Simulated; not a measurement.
## Two runs on ZnSe

System: ZnSe (Fm-3m, 2 atoms in the cell).
Method of run A: DFT PBEsol, scalar-relativistic, plane waves, PAW, no spin polarisation.

Text and figures count atoms from 1; the logs count them from 0 in places.

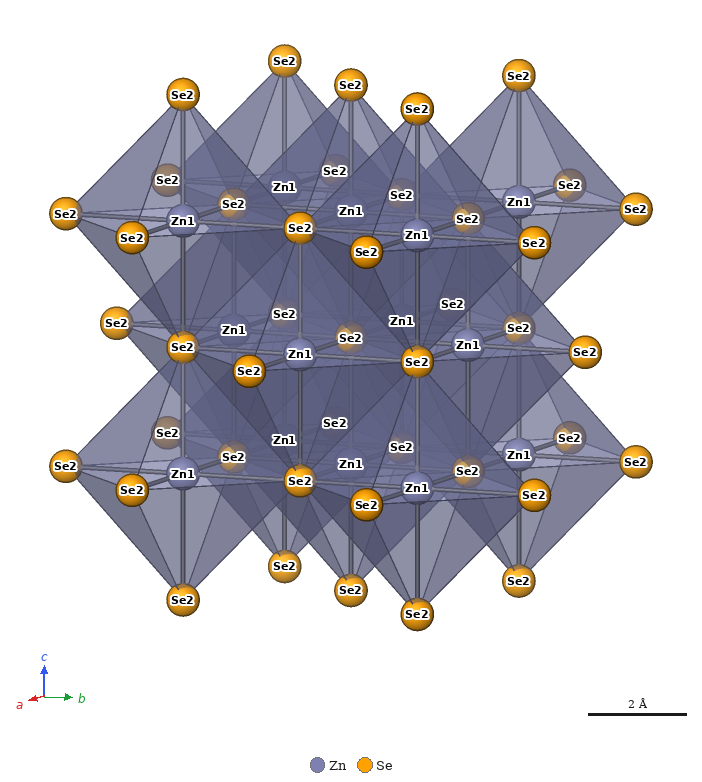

**Figure 1.** The structure as given in the input (polyhedral view of the cell 4 times as large as that of the calculation, set on its symmetry axes, seen slightly off an axis; polyhedra are completed across the faces of the cell; atoms are numbered from 1 in the order of the input). An atom can appear more than once, as a periodic image.

**Input, run A**
```yaml
crystal:
  lattice:
    - [0.0, 2.6062, 2.6062]
    - [2.6062, 0.0, 2.6062]
    - [2.6062, 2.6062, 0.0]
  atoms:
    - { symbol: Zn, position: [0.0, 0.0, 0.0] }
    - { symbol: Se, position: [0.5, 0.5, 0.5] }
basis:
  ecutwfc: 420
kpoints:
  mp_grid: { grid: [14, 14, 14] }
hamiltonian:
  xc: pbesol
scf:
  occupations: { method: fermi_dirac, width: 0.15 }
output:
  forces: true
  stress: true
  eigenvalues: true
```

Command:
```bash
dft run input.yaml --threads 1 --pin off --max-ram 1228MiB --backend cpu --events-out ev --progress --plain --runs-dir out
```

Hardware: 1 thread of Arm Neoverse N1, 54 GiB of memory available, shared host.

**Output, shortened to warnings, some set-up lines, iterations and results (run A)**
```
Basis set: ecut = 420 eV, 701 PW (Γ), exchange–correlation on 50×50×50 points (8 copies of the dense FFT grid, shifted against one another)
Symmetry: 48 space group operations
k-points: 104 of 2744
Initial density: superposition of atomic densities (neutral atoms: chi_scale 0, normalization atom), corrected by the library's trained network
[...]
SCF iter   1: F=—  HF=-8705.950575 eV  |F-HF|=—  |Δ(HF+E_count)|=         —  Δρ=4.51e-3  dr2=5.16e-3  ethr=1.77e-3  ⟨swp⟩=5.0  Hψ=9181  notcnv=0
SCF iter   2: F=—  HF=-8705.949108 eV  |F-HF|=—  |Δ(HF+E_count)|=   1.47e-3  Δρ=1.78e-3  dr2=1.50e-3  ethr=1.84e-5  ⟨swp⟩=2.5  Hψ=4074  notcnv=0
SCF iter   3: F=—  HF=-8705.948854 eV  |F-HF|=—  |Δ(HF+E_count)|=   2.54e-4  Δρ=1.35e-3  dr2=4.61e-4  ethr=5.35e-6  ⟨swp⟩=2.0  Hψ=2677  notcnv=0
SCF iter   4: F=—  HF=-8705.948743 eV  |F-HF|=—  |Δ(HF+E_count)|=   1.11e-4  Δρ=3.13e-4  dr2=3.04e-5  ethr=1.65e-6  ⟨swp⟩=2.0  Hψ=2510  notcnv=0
SCF iter   5: F=—  HF=-8705.948743 eV  |F-HF|=—  |Δ(HF+E_count)|=   5.40e-7  Δρ=1.51e-4  dr2=4.89e-6  ethr=1.09e-7  ⟨swp⟩=2.2  Hψ=2659  notcnv=0
SCF iter   6: F=—  HF=-8705.948746 eV  |F-HF|=—  |Δ(HF+E_count)|=   2.66e-6  Δρ=2.51e-5  dr2=1.99e-7  ethr=1.75e-8  ⟨swp⟩=2.9  Hψ=3137  notcnv=0
SCF iter   7: F=-8705.948746 eV  HF=-8705.948746 eV  |F-HF|=1.52e-8  |Δ(HF+E_count)|=   1.01e-7  Δρ=8.24e-6  dr2=3.04e-8  ethr=3.57e-10  ⟨swp⟩=4.9  Hψ=7778  notcnv=0
SCF 1 converged in 7 iterations: F = -8705.948746 eV  dr2 = 3.04e-8
SCF converged after 7 iterations
Free energy (F): -8705.948746 eV
Harris-Foulkes:  -8705.948746 eV  (|F-HF|=1.52e-8)
Internal energy: -8705.912109 eV  (E = F + TS)
E sigma→0 (E₀):  -8705.930428 eV
Entropy (-TS):   -0.036637 eV (-18.318 meV/atom)
Fermi energy:    10.544250 eV
--- Per-component energies (eV) ---
  E_band       = -291.357209
  E_kinetic    = 251.609043
  E_local      = -3709.782139  (includes V_loc(G=0)·N_el)
  E_nonlocal   = 23.874644
  E_hartree    = 1737.425972
  E_xc         = -239.710276
  E_vxc        = -151.580766  (∫ρ·V_xc dr)
  E_paw        = -3659.919206  (= ΣΔE_a)
  E_vpaw       = -180.333619  (= ΣTr[D̂ρ^β])
  E_aug_tail   = -0.000969  (compensation charges beyond the density's cutoff)
  E_ewald      = -3111.214986
  E_core_change = 1.805805  (= ΣΔE_core)
  E_smearing   = -0.036637  (= −TS)
  E_closure    = 0.000000  (closes the sum)
  Σ components = -8705.948746   (vs F -8705.948746, Δ=0.00e0)
--- Forces (eV/Å), atoms counted from 1 ---
  atom   1  Zn    -0.00000000    -0.00000000     0.00000000
  atom   2  Se     0.00000000     0.00000000    -0.00000000
  max |Σ_I F_I| component: 1.25e-29 eV/Å
--- Stress (GPa, compression-positive) ---
        2.995569       0.000000       0.000000
        0.000000       2.995569      -0.000000
        0.000000      -0.000000       2.995569
  P = ⅓ Tr σ = 2.9956 GPa (29.956 kbar)
```

For run B the input was changed thus:
```diff
-basis:
-  ecutwfc: 420
-  xc: pbesol
+  xc: pbe
```

How does run B compare with run A?

The total energies belong to different methods, so their difference says nothing on which is more stable or more accurate. The pressure goes from 3.00 to 7.67 GPa. The functional changes from PBEsol to PBE. The SCF takes 6 iterations against 7.

**Output, shortened to warnings, some set-up lines, iterations and results (run B)**
```
Basis set: ecut = 420 eV, 701 PW (Γ), exchange–correlation on 50×50×50 points (8 copies of the dense FFT grid, shifted against one another)
Symmetry: 48 space group operations
k-points: 104 of 2744
Initial density: superposition of atomic densities (neutral atoms: chi_scale 0, normalization atom), corrected by the library's trained network
[...]
SCF iter   1: F=—  HF=-8788.866706 eV  |F-HF|=—  |Δ(HF+E_count)|=         —  Δρ=8.32e-4  dr2=1.78e-4  ethr=1.77e-3  ⟨swp⟩=5.0  Hψ=9144  notcnv=0
SCF iter   2: F=—  HF=-8788.866767 eV  |F-HF|=—  |Δ(HF+E_count)|=   6.15e-5  Δρ=6.10e-4  dr2=8.30e-5  ethr=6.36e-7  ⟨swp⟩=2.5  Hψ=4179  notcnv=0
SCF iter   3: F=—  HF=-8788.866800 eV  |F-HF|=—  |Δ(HF+E_count)|=   3.29e-5  Δρ=2.29e-4  dr2=1.74e-5  ethr=2.96e-7  ⟨swp⟩=2.0  Hψ=2772  notcnv=0
SCF iter   4: F=—  HF=-8788.866806 eV  |F-HF|=—  |Δ(HF+E_count)|=   5.54e-6  Δρ=8.13e-5  dr2=2.23e-6  ethr=6.21e-8  ⟨swp⟩=2.0  Hψ=2812  notcnv=0
SCF iter   5: F=—  HF=-8788.866805 eV  |F-HF|=—  |Δ(HF+E_count)|=   8.65e-7  Δρ=3.30e-5  dr2=1.88e-7  ethr=7.97e-9  ⟨swp⟩=2.0  Hψ=3337  notcnv=0
SCF iter   6: F=-8788.866805 eV  HF=-8788.866805 eV  |F-HF|=1.06e-8  |Δ(HF+E_count)|=   2.09e-7  Δρ=9.78e-6  dr2=2.76e-8  ethr=3.57e-10  ⟨swp⟩=5.7  Hψ=8997  notcnv=0
SCF 1 converged in 6 iterations: F = -8788.866805 eV  dr2 = 2.76e-8
SCF converged after 6 iterations
Free energy (F): -8788.866805 eV
Harris-Foulkes:  -8788.866805 eV  (|F-HF|=1.06e-8)
Internal energy: -8788.831253 eV  (E = F + TS)
E sigma→0 (E₀):  -8788.849029 eV
Entropy (-TS):   -0.035552 eV (-17.776 meV/atom)
Fermi energy:    10.692374 eV
--- Per-component energies (eV) ---
  E_band       = -286.790470
  E_kinetic    = 251.764763
  E_local      = -3705.935688  (includes V_loc(G=0)·N_el)
  E_nonlocal   = 19.586630
  E_hartree    = 1739.507717
  E_xc         = -242.150993
  E_vxc        = -151.250221  (∫ρ·V_xc dr)
  E_paw        = -3740.387730  (= ΣΔE_a)
  E_vpaw       = -179.962183  (= ΣTr[D̂ρ^β])
  E_aug_tail   = -0.000965  (compensation charges beyond the density's cutoff)
  E_ewald      = -3111.214986
  E_smearing   = -0.035552  (= −TS)
  E_closure    = -0.000000  (closes the sum)
  Σ components = -8788.866805   (vs F -8788.866805, Δ=0.00e0)
--- Forces (eV/Å), atoms counted from 1 ---
  atom   1  Zn    -0.00000000     0.00000000    -0.00000000
  atom   2  Se     0.00000000    -0.00000000    -0.00000000
  max |Σ_I F_I| component: 1.39e-29 eV/Å
--- Stress (GPa, compression-positive) ---
        7.668544      -0.000000       0.000000
       -0.000000       7.668544       0.000000
        0.000000      -0.000000       7.668544
  P = ⅓ Tr σ = 7.6685 GPa (76.685 kbar)
```

**The two runs side by side**

```tsv
quantity	run A	run B
outcome	converged	converged
free energy per atom (eV)	−4352.9744	−4394.4334
energy per atom, smearing taken to zero (eV)	−4352.9652	−4394.4245
gap on the mesh (eV)	0.00	0.00
pressure (GPa)	3.00	7.67
largest force (eV/Å)	0.000	0.000
SCF iterations	7	6
irreducible k-points	104	104
plane waves at Γ	701	701
wall time (shared host)	7.3 s	7.1 s
```

For run B: The cell is under a pressure of 7.7 GPa at this level, so it is not at its volume of zero pressure.
